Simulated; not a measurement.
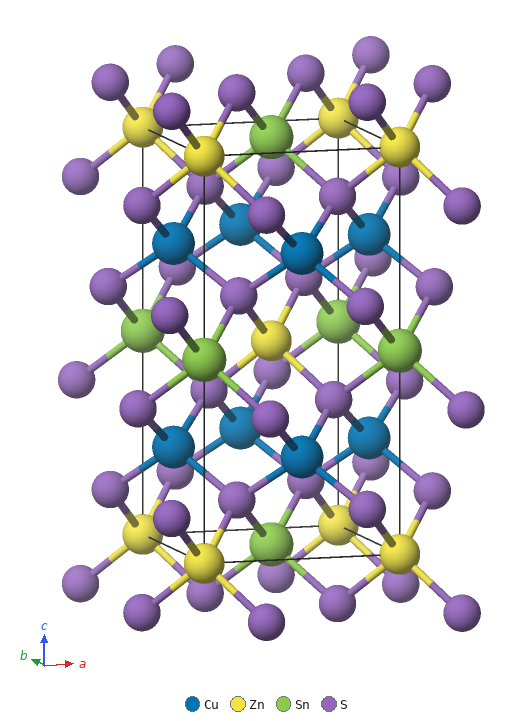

The image is a ball-and-stick drawing of a crystal, viewed slightly off an axis. The edges of the conventional unit cell are marked. Bonds that leave the box are completed with the atoms at their other ends.

ZnCu$_{2}$SnS$_{4}$, space group I-42m (No. 121), a = 5.404 Å, b = 5.404 Å, c = 10.854 Å, α = 90.00°, β = 90.00°, γ = 90.00°. The model was built from a structure type filled with these elements by a generator (whether the compound takes this form wasn't checked). Earlier steps of the study may have refined or changed the cell and positions. It was run through an electronic-structure code as a DFT input.

This one geometry was computed with an electronic-structure code (DFT, plane waves, PAW) at three levels of theory: r2SCAN, HSE06 and PBE. It was relaxed beforehand with r2SCAN.

Q: Which level gives the highest pressure at this volume, and what does that say about its equilibrium volume?

A: Highest: PBE (2.4 GPa), which points to the largest equilibrium volume. Lowest, with the smallest volume: r2SCAN (0.0 GPa). Levels within 0.5 GPa of each other can't be told apart.

Q: How does the band gap change with the level of theory?

A: PBE: a gap of 0.06 eV, direct; r2SCAN: a gap of 0.33 eV, direct; HSE06: a gap of 1.16 eV, direct.

Q: Collect the results in a table.

A:
| level | cutoff (eV) | k-mesh of the run's cell | gap (eV) | pressure (GPa) |
| --- | --- | --- | --- | --- |
| r2SCAN | 500 | 6×6×6 | 0.33 | 0.0 |
| HSE06 | 420 | 4×4×4 | 1.16 | 0.9 |
| PBE | 420 | 6×6×6 | 0.06 | 2.4 |

Gaps are taken on the k-mesh, the band path or extra points of each run.

Wall time of the runs with 8 atoms in the input: PBE band structure, 22 s on 2 threads; r2SCAN single point, 24 s on 2 threads; HSE06 single point, 1.8 min on one NVIDIA H100 GPU, with 2 threads. They ran on 2 threads of AMD EPYC 7R13 (Zen 3), plus one NVIDIA H100 GPU for one of the runs. The times give a sense of scale, and aren't a controlled comparison. The hosts were shared, so the times are rough. The program was a development build.
